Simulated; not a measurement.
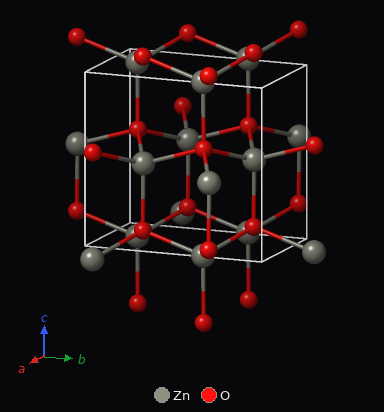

Drawn in the ball-and-stick manner and seen slightly off an axis. The frame is the conventional unit cell; atoms at its boundary are shown with their periodic copies. Outside the box, the atoms bonded to those within are drawn.

ZnO, space group Cmc2_1 (No. 36), a = 3.406 Å, b = 5.604 Å, c = 5.211 Å, α = 90.00°, β = 90.00°, γ = 90.00°. Origin of the cell: a structure type filled with these elements by a generator (whether the compound takes this form wasn't checked). The cell was then strained or its atoms displaced on purpose. It was run through an electronic-structure code as a DFT input.

This one geometry was computed with an electronic-structure code (DFT, plane waves, PAW) at three levels of theory: r2SCAN, HSE06 and PBE. It was relaxed with r2SCAN and then strained.

Which level gives the highest pressure at this volume, and what does that say about its equilibrium volume?

Highest: PBE (-1.4 GPa), which points to the largest equilibrium volume. Lowest, with the smallest volume: r2SCAN (-7.2 GPa). Levels within 0.5 GPa of each other can't be told apart.

How does the band gap change with the level of theory?

PBE: a gap of 0.70 eV, direct; r2SCAN: a gap of 1.13 eV, direct; HSE06: a gap of 2.38 eV, direct.

Collect the results in a table.

| level | cutoff (eV) | k-mesh of the run's cell | gap (eV) | pressure (GPa) |
| --- | --- | --- | --- | --- |
| r2SCAN | 500 | 12×12×6 | 1.13 | -7.2 |
| HSE06 | 420 | 6×6×4 | 2.38 | -5.6 |
| PBE | 420 | 12×12×6 | 0.70 | -1.4 |

Gaps are taken on the k-mesh, the band path or extra points of each run.

Wall time of the runs with 4 atoms in the input: PBE single point, 6.2 s; r2SCAN single point, 14 s; HSE06 single point, 46 s. They ran on 4 threads of Arm Neoverse V2. Launch command: `dft run input.yaml --threads 4 --pin off --max-ram 3686MiB --backend cpu --events-out ev --progress --plain --runs-dir out`. The times give a sense of scale, and aren't a controlled comparison. The hosts were shared, and the program was a development build.
